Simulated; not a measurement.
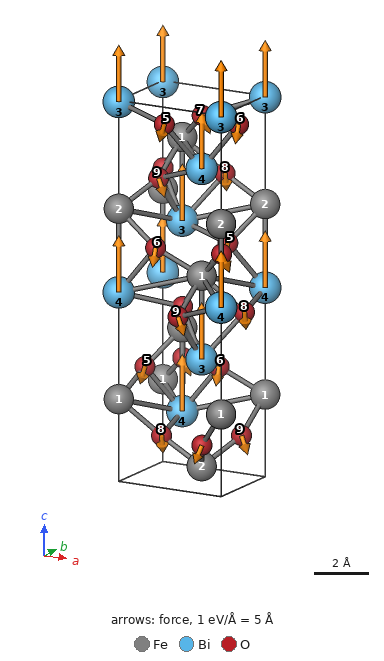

Starting geometry of solid FeBiO3 (a generated structure, set up in R3c) with the computed forces as orange arrows. The picture is a ball-and-stick view of the conventional cell (3 times the calculation's cell), seen slightly off an axis. Lengths and directions refer to the drawn axes.

Theory: DFT, PBE, plane-wave PAW, default files, scalar-relativistic. Set-up: plane-wave cutoff 420 eV; k-point mesh 8 × 8 × 8; occupations fermi dirac; smearing width 0.05 eV; collinear spin; atoms relaxed in a fixed cell; force threshold 0.02 eV/Å; at most 60 steps.

Question: What follows when this structure is relaxed?

Answer: It isn't relaxed: the largest force vector, on Bi atoms, is 0.43 eV/Å. The atoms end up moving mostly along the starting forces (cosine between the two patterns 0.96). The energy falls by 4.0 meV per atom in 4 accepted moves (5 points after the start). The largest force component goes from 0.43 to 0.016 eV/Å. 1 step only repeated the SCF at the same geometry. The largest moves, 0.065 Å, are those of Bi atoms. By element the largest moves are Bi 0.065 Å, O 0.024 Å, Fe 0.008 Å. The cell stays as it was. Some distances before and after: Bi–O 2.390 → 2.324 Å, Bi–Fe 3.136 → 3.078 Å, Bi–O 2.490 → 2.515 Å, Fe–O 2.089 → 2.109 Å. Among the angles between lasting bonds that change: Fe–O–Bi 97.4° → 99.6°. The space group stays R3c (No. 161). The run may lie on a higher electronic state than the lowest, so the end point isn't shown to be the ground-state structure. Cost: 3.8 min on 4 threads of Intel(R) Xeon(R) Platinum 8488C (Sapphire Rapids) (shared host), peak memory 1.3 GiB.
